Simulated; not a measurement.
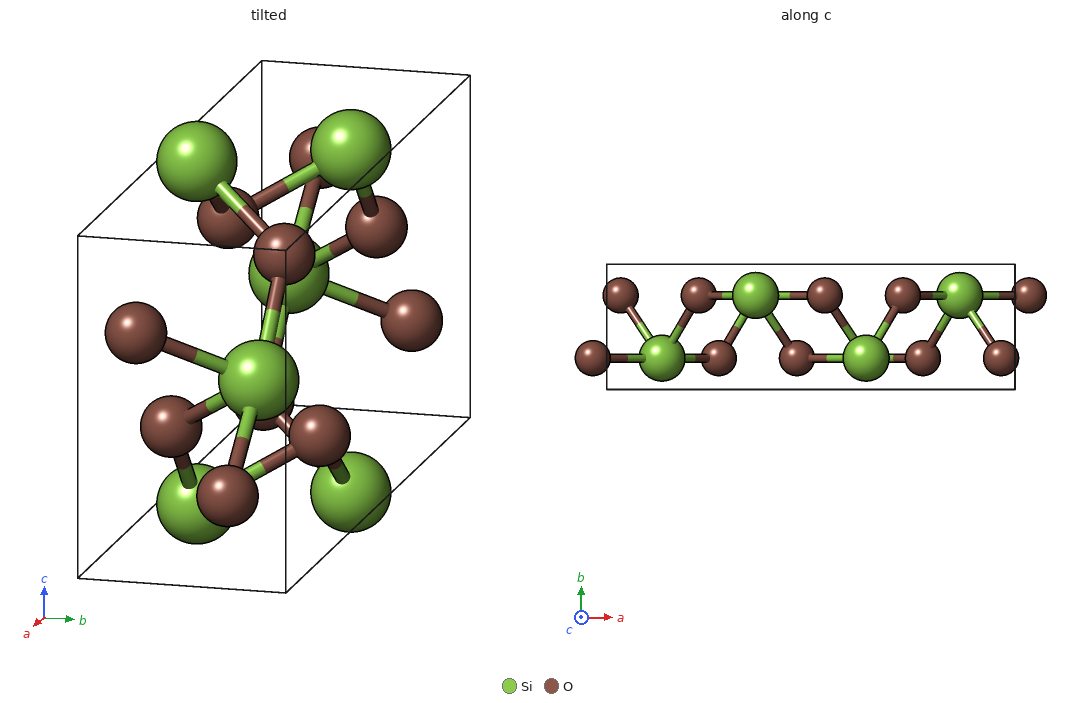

Crystal structure, ball-and-stick style, seen slightly off an axis and along the c axis. The edges of the conventional unit cell are marked.

SiO2, space group Pnma (No. 62), a = 8.767 Å, b = 2.693 Å, c = 4.425 Å, α = 90.00°, β = 90.00°, γ = 90.00°. Origin of the cell: a structure type filled with these elements by a generator (whether the compound takes this form wasn't checked). Earlier steps of the study may have refined or changed the cell and positions. The program was used for an electronic-structure calculation on it.

This one geometry was computed with an electronic-structure code (DFT, plane waves, PAW) at three levels of theory: r2SCAN, PBE and LDA.

Which level gives the highest pressure at this volume, and what does that say about its equilibrium volume?

Highest: PBE (0.0 GPa), which points to the largest equilibrium volume. Lowest, with the smallest volume: LDA (-12.5 GPa). Levels within 0.5 GPa of each other can't be told apart.

How does the band gap change with the level of theory?

LDA: a gap of 5.56 eV, direct; PBE: a gap of 5.62 eV, direct; r2SCAN: a gap of 6.49 eV, direct.

Collect the results in a table.

| level | cutoff (eV) | k-mesh of the run's cell | gap (eV) | pressure (GPa) |
| --- | --- | --- | --- | --- |
| r2SCAN | 500 | 4×8×6 | 6.49 | -8.9 |
| PBE | 420 | 4×8×6 | 5.62 | 0.0 |
| LDA | 420 | 4×8×6 | 5.56 | -12.5 |

Gaps are taken on the k-mesh, the band path or extra points of each run.

Wall times with 12 atoms in the input: PBE single point, 1.8 min; LDA single point, 1.9 min; r2SCAN single point, 3.3 min. They ran on one thread of Arm Neoverse V1. Launch command: `dft run input.yaml --threads 1 --pin off --max-ram 2560MiB --backend cpu --events-out ev --progress --plain --runs-dir out`. The times give a sense of scale, and aren't a controlled comparison. The hosts were shared, so the times are rough. The program was a development build.
